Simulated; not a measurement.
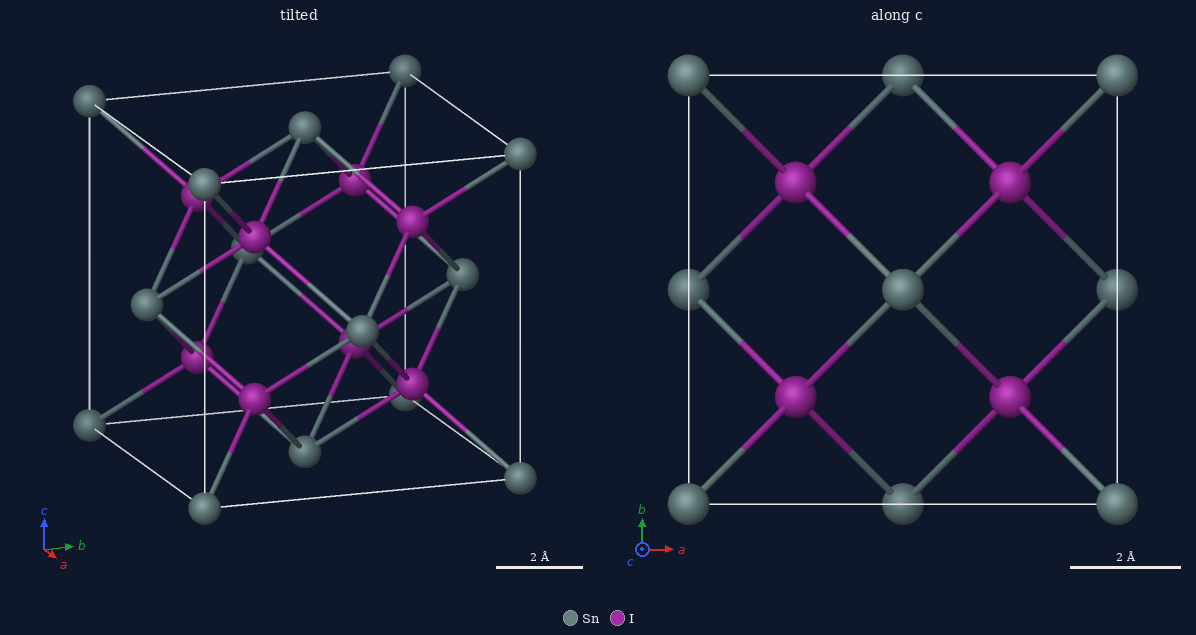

The image is a ball-and-stick drawing of a crystal, viewed slightly off an axis and along the c axis. The edges of the conventional unit cell are marked.

SnI₂, fluorite (CaF₂ type), space group Fm-3m (No. 225), a = 7.829 Å, b = 7.829 Å, c = 7.829 Å, α = 90.00°, β = 90.00°, γ = 90.00°. It goes back to a structure type filled with these elements by a generator (whether the compound takes this form wasn't checked). Earlier steps of the study may have refined or changed the cell and positions. The program was used for an electronic-structure calculation on it.

This one geometry was computed with an electronic-structure code (DFT, plane waves, PAW) at three levels of theory: PBE, HSE06 and r2SCAN. It was relaxed beforehand with r2SCAN.

Q: How does the band gap change with the level of theory?

A: PBE: a gap of 1.44 eV, indirect; r2SCAN: a gap of 1.75 eV, indirect; HSE06: a gap of 2.13 eV, indirect.

Q: Collect the results in a table.

A:
| level | cutoff (eV) | k-mesh of the run's cell | gap (eV) | pressure (GPa) |
| --- | --- | --- | --- | --- |
| PBE | 420 | 6×6×6 | 1.44 | 0.3 |
| HSE06 | 420 | 4×4×4 | 2.13 | -0.2 |
| r2SCAN | 500 | 6×6×6 | 1.75 | 0.0 |

Gaps are taken on the k-mesh or band path of each run.

Wall-clock times with 3 atoms in the input: PBE single point, 1.3 s; r2SCAN single point, 3.3 s; HSE06 single point, 45 s. They ran on 4 threads of Arm Neoverse V1. Launch command: `dft run input.yaml --threads 4 --pin off --max-ram 4608MiB --backend cpu --events-out ev --progress --plain --runs-dir out`. This isn't a like-for-like benchmark. The hosts were shared, and the program was a development build.
